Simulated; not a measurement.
# zigzag SiC nanoribbon (N = 2, H edges): bands by functional and under strain, part 2 of 3

Wanted: the relaxed geometry and the bands of the zigzag SiC nanoribbon (N = 2, H edges).

DFT PBE, plane waves, PAW; relaxation of a wire's period (the session's first sound run).

So far. Step 2 (Relaxing the period): The cell's length comes to 3.119 Å with no moment.

## Step 3: Bands of the perfect wire

This step: DFT PBE, plane waves, PAW; channels and complex bands of a perfect wire.

At the relaxed period the Bloch states of the perfect wire are found at each energy: those that move forward count the open channels, and those that decay describe how a disturbance dies away inside the wire itself. An energy step of 0.035 eV is under the 0.039 eV that the program asks for its thermal average at 300 K.

File input.yaml:

```yaml
crystal:
  lattice:
    - [13.07, 0.0, 0.0]
    - [0.0, 7.0, 0.0]
    - [0.0, 0.0, 3.1186125568]
  atoms:
    - { symbol: H, position: [0.266160666, 0.5, 0.0] }
    - { symbol: Si, position: [0.380456047, 0.5, 0.0] }
    - { symbol: C, position: [0.64697128, 0.5, 0.0] }
    - { symbol: H, position: [0.730628888, 0.5, 0.0] }
    - { symbol: C, position: [0.444202603, 0.5, 0.5] }
    - { symbol: Si, position: [0.585138282, 0.5, 0.5] }
kpoints:
  mp_grid: { grid: [1, 1, 26] }
  band_path: { path: ["Γ", Z], npoints: 50 }
scf:
  occupations: { method: fermi_dirac, width: 0.05 }
hamiltonian:
  xc: pbe
output:
  transmission:
    e_range: [-2, 2]
    de: 0.035
    kmesh: [1, 1]
    reduced_basis: true
    leads: [[0, 0]]
  dos: { e_range: [-5, 4] }
  write_potential: true
  write_density: true
  volumetric_format: npy
  elf: true
```

Run with:

```sh
dft run input.yaml --threads 8 --pin off --max-ram 16384MiB --backend cpu --events-out ev --progress --plain --runs-dir out
```

Numbers of over 12 decimals in the logs are rounded to 6 here.

What it wrote:

```text
[...]
Crystal: 6 atoms, lattice volume = 285.322 Å³
Basis set: ecut = 420 eV, 5579 PW (Γ)
Bands: 15, of which v1, the nominal top of the filled ones, is band 9 counted from 1 (8 counted from 0)
Symmetry: 4 space group operations
[...]
k-points: 14 of 26
[...]
SCF iter   1: F=—  HF=-1803.424701 eV  |F-HF|=—  |Δ(HF+E_count)|=         —  Δρ=3.31e-3  dr2=1.60e-1  ethr=1.77e-3  ⟨swp⟩=8.4  Hψ=1702  notcnv=0  defer=2
[...]
SCF iter   8: F=-1803.390301 eV  HF=-1803.390301 eV  |F-HF|=2.31e-8  |Δ(HF+E_count)|=   2.49e-8  Δρ=3.10e-6  dr2=2.29e-8  ethr=5.56e-10  ⟨swp⟩=11.5  Hψ=982  notcnv=0
SCF 1 converged in 8 iterations: F = -1803.390301 eV  dr2 = 2.29e-8
[...]
NSCF: frozen V_eff on 51 k-points
transmission: 4 of 24 steps passed
transmission: 8 of 24 steps passed
[...]
transmission: 24 of 24 steps passed
WARN: The output density's exchange-correlation potential varies sharply where the density is thin. Do not read a vacuum level from v_tot or v_xc, or from such a field of the output density. On a cell that repeats whose density bears no net charge and no dipole along the vacuum's axis use v_es (v_loc + v_h of the components); under efield.dipole_correction with no amplitude use v_es + v_field, which holds any externa [...]
Second SCF, for the conductance: iteration 1, dr2 3.474e-8 eV
Second SCF, for the conductance: iteration 2, dr2 1.935e-8 eV
Second SCF, for the conductance: iteration 3, dr2 4.768e-9 eV
transmission: 4 of 24 steps passed
transmission: 8 of 24 steps passed
[...]
transmission: 24 of 24 steps passed
SCF converged after 8 iterations
Free energy (F): -1803.390301 eV
[...]
Internal energy: -1803.390284 eV  (E = F + TS)
E sigma→0 (E₀):  -1803.390293 eV
Entropy (-TS):   -0.000017 eV (-0.003 meV/atom)
Fermi energy:    -1.603976 eV
[...]
--- Band table (eV; the first three rows and the last of 14) ---
  k-point 0: bands = [... 5 lower, -5.6245, -5.1443, -4.2143, -3.9619, 0.3941, 0.4437, 1.1910, 1.4941, ... 2 higher]
  k-point 1: bands = [... 5 lower, -5.7102, -5.1539, -4.2893, -3.9434, 0.4329, 0.4470, 1.2558, 1.5245, ... 2 higher]
  k-point 2: bands = [... 5 lower, -5.8627, -5.1909, -4.4930, -3.8882, 0.4544, 0.5377, 1.4017, 1.6355, ... 2 higher]
  k-point 13: bands = [... 5 lower, -6.4175, -6.3402, -3.6890, -2.0892, -1.1320, 0.6033, 1.6099, 1.8714, ... 2 higher]
--- Transmission ---
  basis      : 797 plane waves across, 4 finite elements along
  points     : 1, standing for a mesh of 1 x 1
  filling    : by a second SCF (3 iterations) under fermi_dirac of width 0.025852 eV on a mesh of 1 x 1 x 37, whose Fermi level is -1.606091 eV
  energies   : 115 from -2.000000 to 1.990000 eV about the Fermi level, 0.035000 eV apart; the leads are filled to 0.000000 eV, and channels, transmission and decay are at -0.005000 eV
  crystal 0  : H2Si2C2, at the sites [0, 0], period 3.1186 Å: whole cells are its period
    offset         : up to 0.0000 Å between an atom of the period and one for which it stands
    filled         : 0.3 meV under the level at which it is neutral
    channels       : 0.000000e0 a spin
    conductance    : 1.5381e6 S/m² at 300 K; may be off by some 6.7 % by where its bands' edges are placed, 0.1 % from the distance to neutral
    slowest decay  : 0.1371 /Å at (0.0000, 0.0000)
```

Run time: 52 s. Hardware: 8 threads of Intel Xeon Platinum 8559C (Emerald Rapids), shared host; peak memory 1.3 GiB.

The column dr2 measures how far the density is from self-consistency, as an energy; F and HF (Harris–Foulkes) agree once it is small.

Numbers from this step:

* channels at the energy nearest the Fermi level, one spin: 0
* conductance of the lead as this run defines it: 1.82e-8 G₀
* slowest decay in the lead at the energy nearest the Fermi level: 0.1371 Å⁻¹
* band gap: 0.9561 eV

Table of open channels of the lead, one spin by energy, zero at the Fermi level:

```csv
energy (eV),"open channels of the lead, one spin"
-2.000,1
-1.790,1
-1.615,1
-1.405,1
-1.195,1
-0.985,1
-0.810,1
-0.600,1
-0.390,0
-0.215,0
-0.005,0
0.205,0
0.415,0
0.590,1
0.800,1
1.010,1
1.185,1
1.395,1
1.605,1
1.815,1
```

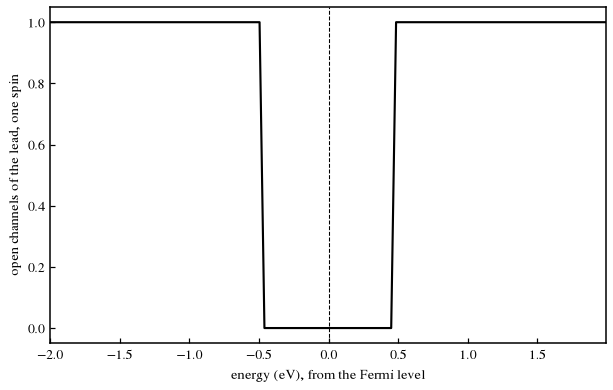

Open channels of the lead, one spin against energy.

The slowest values at each energy, most degenerate partners merged, listed up to 1.5 1/Å. Table of Im kz of the slowest decaying states by energy, zero at the Fermi level:

```csv
energy (eV),decay 1 (Å⁻¹),decay 2 (Å⁻¹),decay 3 (Å⁻¹),decay 4 (Å⁻¹)
-2.0000,0.0737,0.200,0.297,0.644
-1.7550,0.134,0.230,0.305,0.651
-1.5100,0.162,0.253,0.311,0.654
-1.2650,0.173,0.270,0.315,0.652
-0.9850,0.170,0.286,0.319,0.648
-0.7400,0.152,0.296,0.321,0.642
-0.4950,0.0680,0.302,0.323,0.634
-0.2500,0.124,0.304,0.325,0.625
-0.0050,0.137,0.302,0.326,0.614
0.2400,0.126,0.297,0.326,0.602
0.4850,0.0916,0.290,0.325,0.588
0.7650,0.163,0.279,0.321,0.570
1.0100,0.174,0.266,0.313,0.552
1.2550,0.174,0.248,0.302,0.532
1.5000,0.163,0.221,0.286,0.510
1.7450,0.141,0.175,0.262,0.456
```

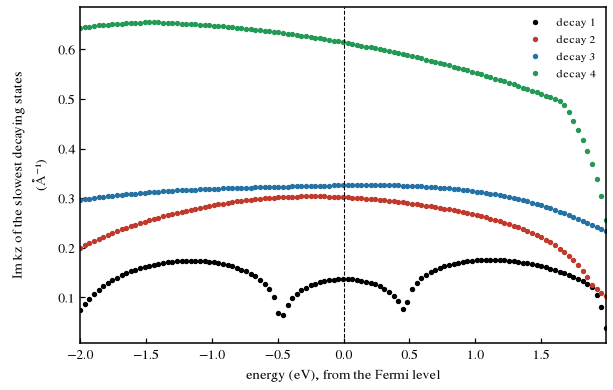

Im kz of the slowest decaying states, plotted against energy.

Electronic bands along the path, in eV, zero at the Fermi level:

```csv
point,band 6,band 7,band 8,band 9,band 10,band 11,band 12,band 13
Γ,-4.02,-3.54,-2.61,-2.36,2.00,2.05,2.79,3.10
Z,-4.81,-4.74,-2.08,-0.49,0.47,2.21,3.21,3.48
```

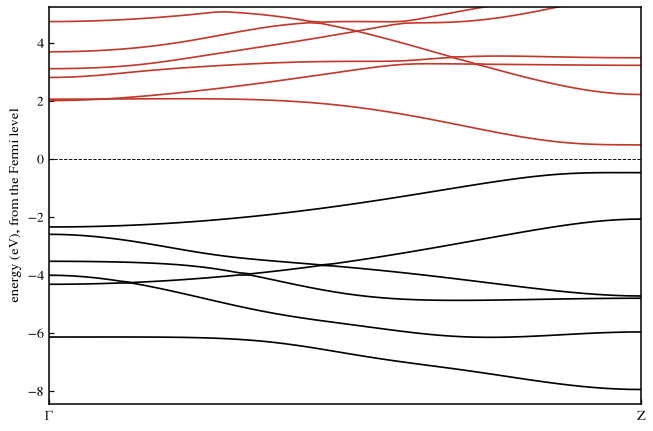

Electronic bands along the path; lines of filled and empty bands in two colours.

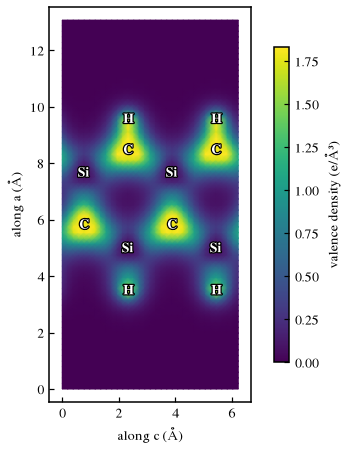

Valence density in the ca plane at fractional y = 0.500, with atoms of H and Si and C within 0.2 Å of it. It is the smooth field of the valence electrons, not physical close to the nuclei. The map starts off the cell's origin, so that atoms lie inside it.

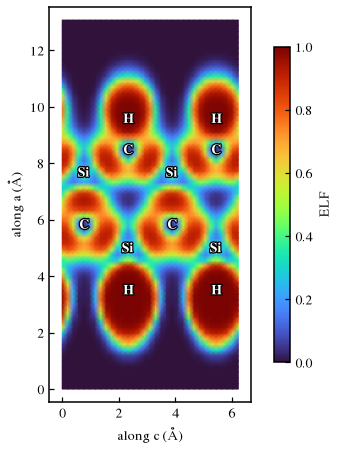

ELF in the ca plane at fractional y = 0.500, with atoms of H and Si and C within 0.2 Å of it. It is the smooth field of the valence electrons, not physical close to the nuclei. The map starts off the cell's origin, so that atoms lie inside it.

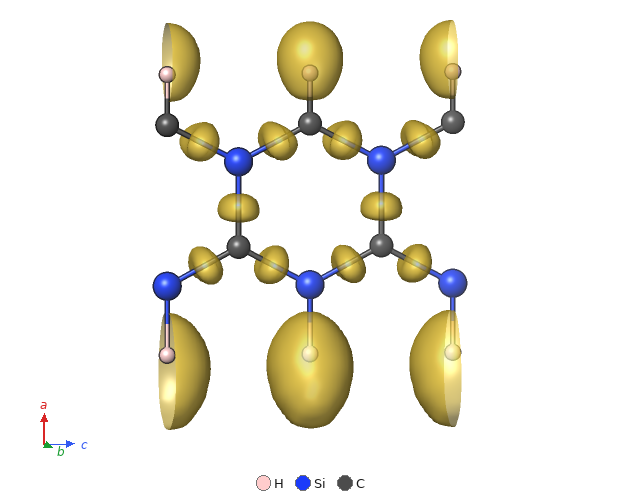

Surface of ELF = 0.85. 1×1×2 cells are drawn.

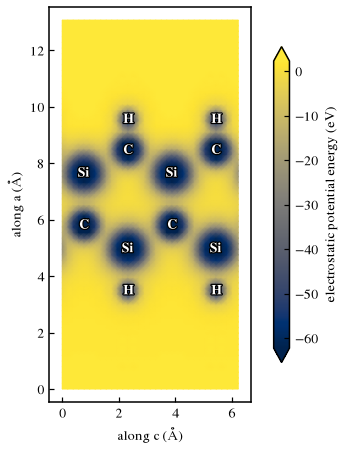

Electrostatic potential energy in the ca plane at fractional y = 0.500, with atoms of H and Si and C within 0.2 Å of it. With pseudopotentials it is smooth inside the atoms' cores, unlike the true potential. The map starts off the cell's origin, so that atoms lie inside it.

By hand: a barrier of this wire, of length L, would pass T ∝ exp(−2κL) at this energy; with κ = 0.137 Å⁻¹ one decade takes ln 10 / (2κ) = 8.40 Å.

At the computed energy nearest the Fermi level there are 0 channels a spin, and the thermal average gives 1.8e-8 G₀; the gap is 0.96 eV.

## Step 4: Levels at the same atoms, level LDA, cutoff 420 eV

This step: DFT LDA, plane waves, PAW; bands of a perfect wire at the PBE geometry.

The atoms stay at the PBE geometry and the functional changes. At fixed atoms LDA and the gradient-corrected functionals usually give like bands; this run checks that. Against the first PBE run of this kind, the mesh along the wire has 20 points against 26.

input.yaml, the sections that differ from step 3:

```yaml
kpoints:
  mp_grid: { grid: [1, 1, 20] }
  band_path: { path: ["Γ", Z], npoints: 50 }
hamiltonian:
  xc: lda
# crystal, scf: as in step 3
# output: removed
```

What it wrote:

```text
[...]
Crystal: 6 atoms, lattice volume = 285.322 Å³
Basis set: ecut = 420 eV, 5579 PW (Γ)
Bands: 15, of which v1, the nominal top of the filled ones, is band 9 counted from 1 (8 counted from 0)
Symmetry: 4 space group operations
[...]
k-points: 11 of 20
[...]
SCF iter   1: F=—  HF=-1732.109022 eV  |F-HF|=—  |Δ(HF+E_count)|=         —  Δρ=5.00e-3  dr2=1.81e-1  ethr=1.77e-3  ⟨swp⟩=8.5  Hψ=1345  notcnv=0  defer=1
[...]
SCF iter   8: F=-1732.065325 eV  HF=-1732.065325 eV  |F-HF|=1.68e-8  |Δ(HF+E_count)|=   3.10e-9  Δρ=2.92e-6  dr2=4.56e-8  ethr=5.56e-10  ⟨swp⟩=11.5  Hψ=762  notcnv=0
SCF 1 converged in 8 iterations: F = -1732.065325 eV  dr2 = 4.56e-8
[...]
SCF converged after 8 iterations
Free energy (F): -1732.065325 eV
[...]
Internal energy: -1732.065305 eV  (E = F + TS)
E sigma→0 (E₀):  -1732.065315 eV
Entropy (-TS):   -0.000020 eV (-0.003 meV/atom)
Fermi energy:    -1.812136 eV
[...]
--- Band table (eV; the first three rows and the last of 11) ---
  k-point 0: bands = [... 5 lower, -5.7947, -5.2559, -4.4052, -4.1619, 0.2007, 0.2573, 1.0262, 1.4482, ... 2 higher]
  k-point 1: bands = [... 5 lower, -5.9367, -5.2744, -4.5284, -4.1308, 0.2067, 0.3241, 1.1480, 1.4863, ... 2 higher]
  k-point 2: bands = [... 5 lower, -6.0049, -5.3569, -4.8340, -4.0377, 0.2179, 0.4929, 1.4007, 1.6388, ... 2 higher]
  k-point 10: bands = [... 5 lower, -6.5324, -6.5110, -3.8677, -2.2924, -1.3472, 0.3723, 1.2931, 1.6999, ... 2 higher]
```

Run time: 1.3 s. Hardware: 8 threads; peak memory 0.63 GiB.

This step gave:

```yaml
band_gap: 0.9430 eV
```

Electronic bands along the path, in eV, zero at the Fermi level:

```csv
point,band 6,band 7,band 8,band 9,band 10,band 11,band 12,band 13
Γ,-3.98,-3.44,-2.59,-2.35,2.01,2.07,2.84,3.26
Z,-4.72,-4.70,-2.06,-0.48,0.47,2.18,3.11,3.51
```

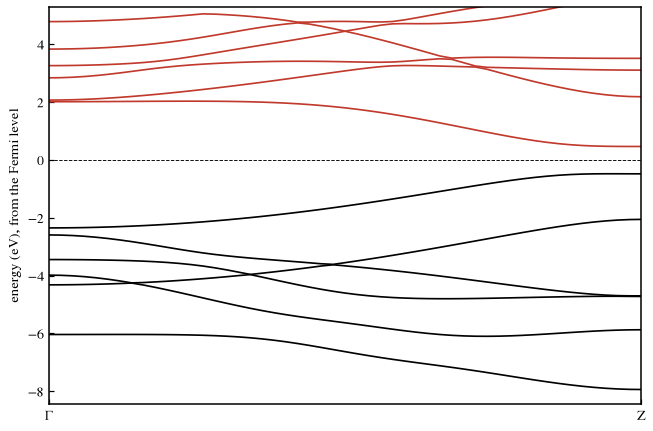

Electronic bands along the path; lines of filled and empty bands in two colours.

The gap is 0.943 eV, against 0.956 eV under PBE at the relaxed period.

## Step 5: Levels at the same atoms, level PBEsol, cutoff 420 eV

This step: DFT PBEsol, plane waves, PAW; bands of a perfect wire at the PBE geometry.

The atoms stay at the PBE geometry and the functional changes. At fixed atoms LDA and the gradient-corrected functionals usually give like bands; this run checks that. Against the first PBE run of this kind, the mesh along the wire has 20 points against 26.

Edit input.yaml of step 4 so:

```diff
@@ -18,2 +18,2 @@
 hamiltonian:
-  xc: lda
+  xc: pbesol
```

What it wrote:

```text
[...]
Crystal: 6 atoms, lattice volume = 285.322 Å³
Basis set: ecut = 420 eV, 5579 PW (Γ)
Bands: 15, of which v1, the nominal top of the filled ones, is band 9 counted from 1 (8 counted from 0)
Symmetry: 4 space group operations
[...]
k-points: 11 of 20
[...]
--- Band table (eV; the first three rows and the last of 11) ---
  k-point 0: bands = [... 5 lower, -5.6331, -5.1197, -4.2312, -4.0056, 0.4060, 0.4284, 1.1806, 1.5351, ... 2 higher]
  k-point 1: bands = [... 5 lower, -5.7766, -5.1380, -4.3562, -3.9744, 0.4115, 0.4966, 1.2970, 1.5819, ... 2 higher]
  k-point 2: bands = [... 5 lower, -5.8569, -5.2184, -4.6680, -3.8812, 0.4208, 0.6677, 1.5169, 1.7763, ... 2 higher]
  k-point 10: bands = [... 5 lower, -6.3915, -6.3757, -3.7215, -2.1345, -1.1746, 0.5508, 1.5267, 1.8540, ... 2 higher]
[key lines of the parts left out:]
SCF converged after 8 iterations
Free energy (F): -1765.491219 eV
Fermi energy:    -1.646992 eV
```

Run time: 1.2 s. Hardware: 8 threads; peak memory 0.64 GiB; 8.3 s of CPU time.

Electronic bands along the path, in eV, zero at the Fermi level:

```csv
point,band 6,band 7,band 8,band 9,band 10,band 11,band 12,band 13
Γ,-3.99,-3.47,-2.58,-2.36,2.05,2.08,2.83,3.18
Z,-4.74,-4.73,-2.07,-0.49,0.47,2.20,3.17,3.50
```

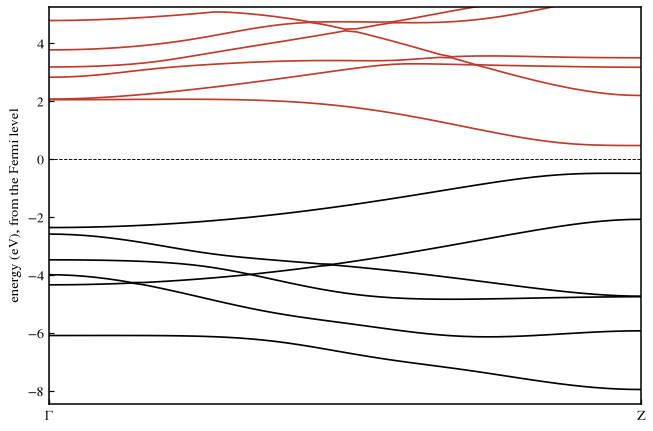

Electronic bands along the path; lines of filled and empty bands in two colours.

The gap is 0.958 eV, against 0.956 eV under PBE at the relaxed period.

## Step 6: Levels at the same atoms, level r2SCAN, cutoff 500 eV

This step: DFT r2SCAN, plane waves, PAW; bands of a perfect wire at the PBE geometry.

The atoms stay at the PBE geometry and the functional changes. r2SCAN also reads the kinetic-energy density; it often gives larger moments and wider gaps than PBE, at a higher cost. Against the first PBE run of this kind, the cutoff is 500 eV against 420 and the mesh along the wire has 20 points against 26.

Edit input.yaml of step 5 so:

```diff
@@ -18,2 +18,2 @@
 hamiltonian:
-  xc: pbesol
+  xc: r2scan
```

What it wrote:

```text
[...]
Crystal: 6 atoms, lattice volume = 285.322 Å³
Basis set: ecut = 500 eV, 7233 PW (Γ), exchange–correlation on 384×216×96 points (64 copies of the dense FFT grid, shifted against one another)
Bands: 15, of which v1, the nominal top of the filled ones, is band 9 counted from 1 (8 counted from 0)
Symmetry: 4 space group operations
[...]
k-points: 11 of 20
[...]
--- Band table (eV; the first three rows and the last of 11) ---
  k-point 0: bands = [... 5 lower, -5.9291, -5.4253, -4.4305, -4.1743, 0.6484, 0.6862, 1.5604, 2.0861, ... 2 higher]
  k-point 1: bands = [... 5 lower, -6.0738, -5.4439, -4.5581, -4.1412, 0.6527, 0.7568, 1.6910, 2.1236, ... 2 higher]
  k-point 2: bands = [... 5 lower, -6.1257, -5.5232, -4.8814, -4.0423, 0.6580, 0.9355, 1.9946, 2.2517, ... 2 higher]
  k-point 10: bands = [... 5 lower, -6.7616, -6.6536, -3.8866, -2.1970, -1.0799, 0.7708, 1.9369, 2.1880, ... 2 higher]
[key lines of the parts left out:]
SCF converged after 8 iterations
Free energy (F): -1811.528309 eV
Fermi energy:    -1.631274 eV
```

Run time: 2.8 s. Hardware: 8 threads; peak memory 1.1 GiB.

Electronic bands along the path, in eV, zero at the Fermi level:

```csv
point,band 6,band 7,band 8,band 9,band 10,band 11,band 12,band 13
Γ,-4.30,-3.79,-2.80,-2.54,2.28,2.32,3.19,3.72
Z,-5.13,-5.02,-2.26,-0.57,0.55,2.40,3.57,3.82
```

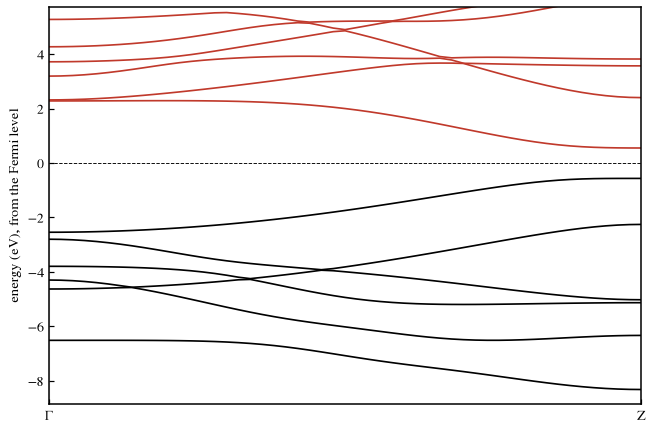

Electronic bands along the path; lines of filled and empty bands in two colours.

The gap is 1.12 eV, against 0.956 eV under PBE at the relaxed period.

## Step 7: Comparing the runs

Times are for 8 threads of Intel Xeon Platinum 8559C (Emerald Rapids), shared host. Results by setting:

```csv
no.,level,band gap (eV),time,memory (GiB)
1,LDA,0.9430,1.3 s,0.63
2,PBEsol,0.9584,1.2 s,0.64
3,r2SCAN,1.117,2.8 s,1.1
```

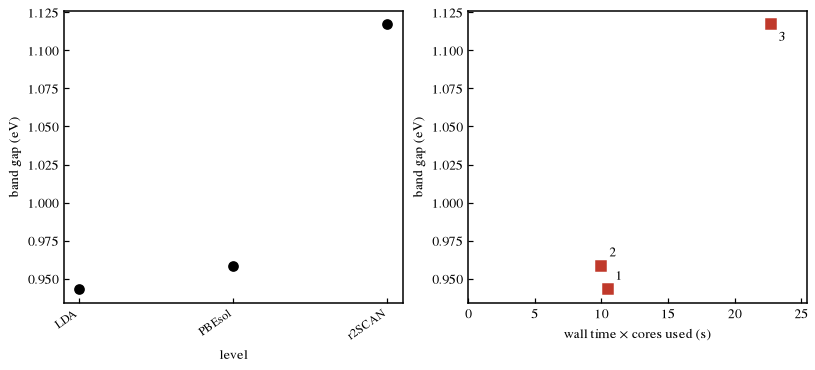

The series as plots; the last panel sets the first result against cost, with the runs numbered as in the table.

(Continued in part 3 of 3.)

[Logs are printed without paths, hosts, clocks, repeated set-up lines and the standing remarks that a program may print on its own settings, such as how far it seeks lower states.]

[Hosts, paths, dates, database ids (printed as entryN), source tags and the programs' standing remarks are cut or masked in the printed files.]
